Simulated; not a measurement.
System: TlBiS2, space group R-3m, 4 atoms in the primitive cell, relaxed with r2SCAN; a = 4.123 Å, c = 22.255 Å (hexagonal axes). Starting point: PBE, built-in PAW set, no spin polarisation, no spin-orbit coupling, 4×4×4 k mesh, 420 eV cutoff, fixed occupations. Many-body step: G0W0 with empty bands 177, screening cutoff 80 eV and frequency treatment contour deformation.

In PBE the smallest gap over these k points is 0.48 eV, with direct gaps of 0.48 eV at Γ, 0.80 eV at F and 1.28 eV at (0.25, 0.25, 0.25).

Q: What does G0W0 give?

A: Over the k points that were corrected, the smallest gap goes from 0.48 eV in PBE (direct at Γ) to 0.67 eV in G0W0 (direct at Γ), a change of +0.19 eV (+38 %). Counted from the valence top, the lowest empty level moves by +0.19 eV at Γ, +0.14 eV at F and +0.21 eV at (0.25, 0.25, 0.25); over the 6 points that were corrected the shifts run from +0.14 to +0.28 eV: a spread of 0.14 eV on a mean of 0.22 eV, so one scissor shift describes this level only roughly. Only two empty levels a point were corrected, so a higher one could drop under them. Down to 1.6 eV under the top, the filled levels drop by about 0.07 eV more for each eV of depth, so the valence band is stretched by about 7 %.

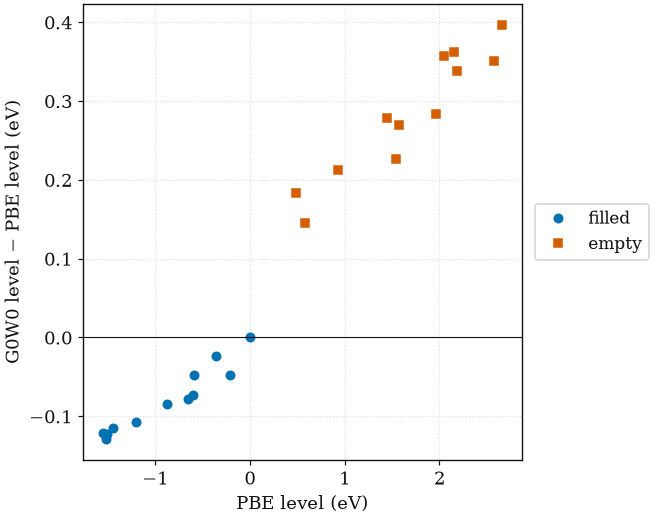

Change of each level from PBE to G0W0 against its PBE energy, both sets counted from their own valence top.

```csv
k point,PBE direct gap (eV),G0W0 direct gap (eV)
Γ,0.48,0.67
F,0.80,0.99
"(0.25, 0.25, 0.25)",1.28,1.52
```

The k mesh is coarse (spacing up to 0.45 Å⁻¹), so the values aren't converged. The GW screening of so narrow a gap isn't settled on this k mesh. Spin-orbit coupling is left out, which matters for Bi and Tl. The cell was built by a generator and needn't be a form met in nature. Bands, cutoffs and mesh are finite, so these values aren't at the basis limit.

The run behind this (4 atoms in its input) took 2.2 min on 2 threads of Arm Neoverse V1, with a peak memory of 0.56 GiB. Command: `dft run input.yaml --threads 2 --pin off --max-ram 3686MiB --backend cpu --events-out ev --progress --plain --runs-dir out`. The host was shared, so the time is rough. The program was a development build.
